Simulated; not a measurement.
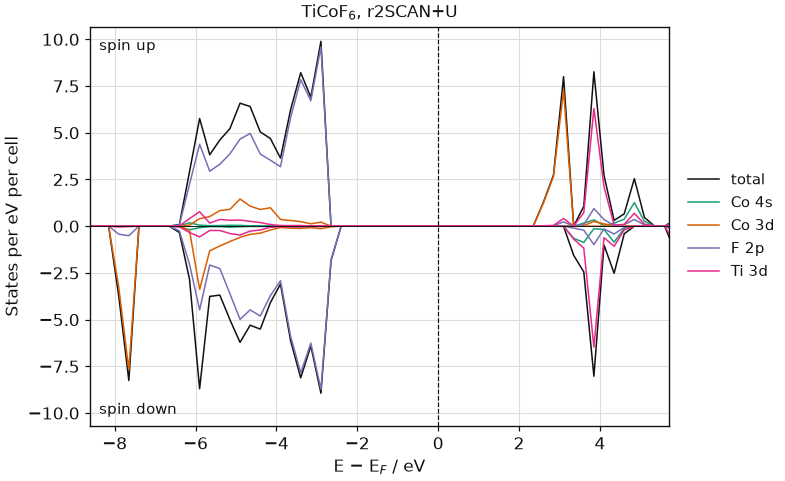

Density of states of TiCoF$_{6}$, space group R-3, 8 atoms in the cell, a structure borrowed from another compound. DFT with r2SCAN, PAW plane waves, U = 5.09 eV, J = 0.92 eV on Co d; U = 6.78 eV, J = 0.42 eV on Ti d, spin-polarised, 4×4×4 k mesh. Energies are counted from the Fermi level. The partial curves are projected on Löwdin-orthogonalised atomic shells. Spin-down states are drawn negative.

There is a gap; over the k points computed it is 5.38 eV. By projected weight, the top eV of the valence band is F 2p almost alone; the bottom eV of the conduction band is Co 3d (65 %) and Ti 3d (20 %). The gap is of charge-transfer type, from anion p to metal d states. The upper group of valence states starts about 3.7 eV under the valence-band top (which lies at −2.7 eV on this axis), with a gap beneath it; it holds about 40 electrons a cell. The two spin channels differ: the cell has a net moment of 3.0 μB, with spin down in the majority.

Gaps of Fe, Co and Ni magnets come out somewhat low on these PAW datasets. The structure was built from a prototype or by substitution, so it need not be a known phase.

Cost: the run behind this (8 atoms in its input) needed 2.3 min of wall time on one thread (processor not recorded). The program was a development build.
